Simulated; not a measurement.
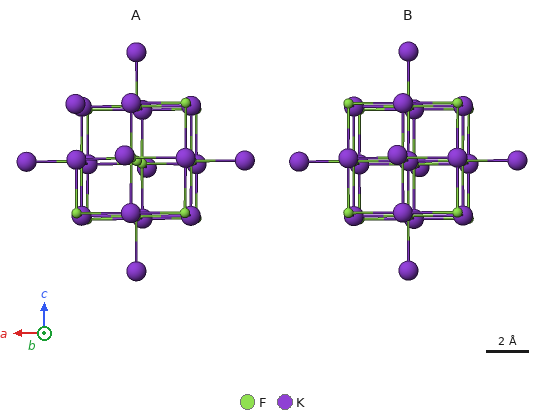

Two geometries of a defect cell of composition F32K32, drawn at one scale. One is the start of a relaxation, the other its converged end. The picture is a ball-and-stick view of the atoms within 5.8 Å of the atom that moves most (axes of the cell of the calculation (origin shifted)), seen from a free direction.

All numbers below come from DFT, PBEsol, PAW, plane waves. Settings: plane-wave cutoff 420 eV; k-point mesh 1 × 1 × 1; mesh shifted by (0.25, 0.25, 0.25); no spin polarisation; atoms relaxed in a fixed cell; force threshold 0.03 eV/Å; at most 80 steps.

### Which geometry has the lower energy?

Structure B is the relaxed one. After 33 accepted moves (34 points after the start) the energy has fallen by 13.995 eV per cell of the calculation. The largest force component goes from 2.5 to 0.014 eV/Å. 1 step only repeated the SCF at the same geometry. The largest move is that of an F atom, 4.58 Å along [1 1 1]. Largest moves by element: F 4.58 Å, K 3.72 Å. The cell doesn't change. Some distances before and after: F–K 5.939 → 2.647 Å, F–K 5.887 → 2.647 Å, F–K 5.295 → 2.649 Å, F–K 2.592 → 4.585 Å. New near contacts form: F–K (3.72 → 2.65 Å), F–K (3.73 → 2.65 Å), F–K (3.76 → 2.65 Å), F–K (3.77 → 2.65 Å). Near contacts open: F–K (2.59 → 4.59 Å). Bond angles that change, for instance: K–F–K 89.4° → 179.9°, K–F–K 178.1° → 89.9°, K–F–K 177.4° → 89.9°. Cost: 36 s on 1 × NVIDIA GB300 Max-Q with 8 threads of Arm Neoverse-V2, peak memory 1.8 GiB.
